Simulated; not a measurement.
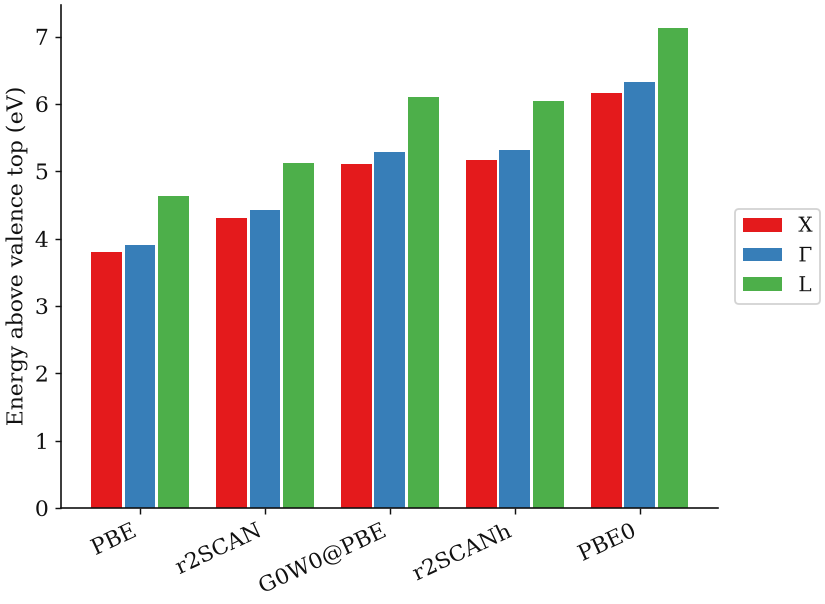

Lowest conduction level at each named k point, counted from the valence-band top at X, by several methods on one cell of fluorite-type HfO₂, space group Fm-3m (No. 225), 3 atoms in the primitive cell, relaxed with r2SCAN; cubic a = 5.058 Å. All runs are without spin-orbit coupling and carry no moments. The cell is at 6 GPa in PBE.

| method | program | X (eV) | Γ (eV) | L (eV) |
| --- | --- | --- | --- | --- |
| PBE | unnamed code | 3.80 | 3.90 | 4.63 |
| r2SCAN | unnamed code | 4.30 | 4.42 | 5.12 |
| G0W0@PBE | unnamed code | 5.11 | 5.28 | 6.10 |
| r2SCANh | unnamed code | 5.17 | 5.32 | 6.05 |
| PBE0 | unnamed code | 6.16 | 6.32 | 7.12 |

**Estimate the G0W0@r2SCAN values. It was run as: r2SCAN, built-in PAW set, 6×6×6 k mesh, 500 eV cutoff, fixed occupations, G0W0 with empty bands 177, screening cutoff 180 eV and frequency treatment contour deformation.**

It starts from r2SCAN, whose row gives 4.30 eV at X. G0W0@r2SCAN gives 5.45 eV at X, 5.63 eV at Γ and 6.43 eV at L, which is +1.15 eV from r2SCAN at X.

**Does G0W0@r2SCAN shift these levels rigidly from r2SCAN?**

The shifts are +1.15 eV at X, +1.21 eV at Γ and +1.31 eV at L: a spread of 0.16 eV on a mean of 1.22 eV, so one shift describes them well.

**How do the methods rank at X?**

From low to high: PBE 3.80, r2SCAN 4.30, G0W0@PBE 5.11, r2SCANh 5.17, G0W0@r2SCAN 5.45, PBE0 6.16 eV. Too close to rank are G0W0@PBE against r2SCANh (different cutoffs).

Settings. PBE: built-in PAW set, 8×8×8 k mesh, 420 eV cutoff, Fermi-Dirac smearing of 0.02 eV. r2SCAN: built-in PAW set, 8×8×8 k mesh, 500 eV cutoff, fixed occupations. G0W0@PBE: PBE, built-in PAW set, 6×6×6 k mesh, 420 eV cutoff, fixed occupations, G0W0 with empty bands 96, screening cutoff 120 eV and frequency treatment contour deformation. r2SCANh: built-in PAW set, 6×6×6 k mesh, 500 eV cutoff, fixed occupations. PBE0: built-in PAW set, 6×6×6 k mesh, 420 eV cutoff, fixed occupations.

These are six of the 12 methods that were run on this cell. Spin-orbit coupling is left out, which matters for Hf. The usual form of HfO2 is monoclinic (baddeleyite). r2SCAN, r2SCANh, G0W0@r2SCAN and PBE0: the PAW data sets were made with another functional. LDA, GGA and most meta-GGA functionals understate gaps. The GW runs differ in bands or cutoffs. The GW values are at finite bands, cutoffs and mesh, short of the basis limit.

Run times: 6 timed runs behind this (inputs of 3 atoms) took 1.2 s to 1.8 min of wall time each (median 27 s), on 2 to 4 threads of various AMD EPYC, Arm Neoverse and Intel Xeon processors, plus one NVIDIA H100 GPU for one of the runs. For example: PBE single point, 1.2 s on 4 threads; r2SCAN single point, 2.5 s on 4 threads; r2SCANh single point, 41 s on 4 threads; PBE0 single point, 1.8 min on 2 threads. Launch command of the longest: `dft run input.yaml --threads 2 --pin off --max-ram 2211MiB --backend cpu --events-out ev --progress --plain --runs-dir out`. The times give a sense of scale, and aren't a controlled comparison. The hosts were shared with other jobs. The program was a development build.
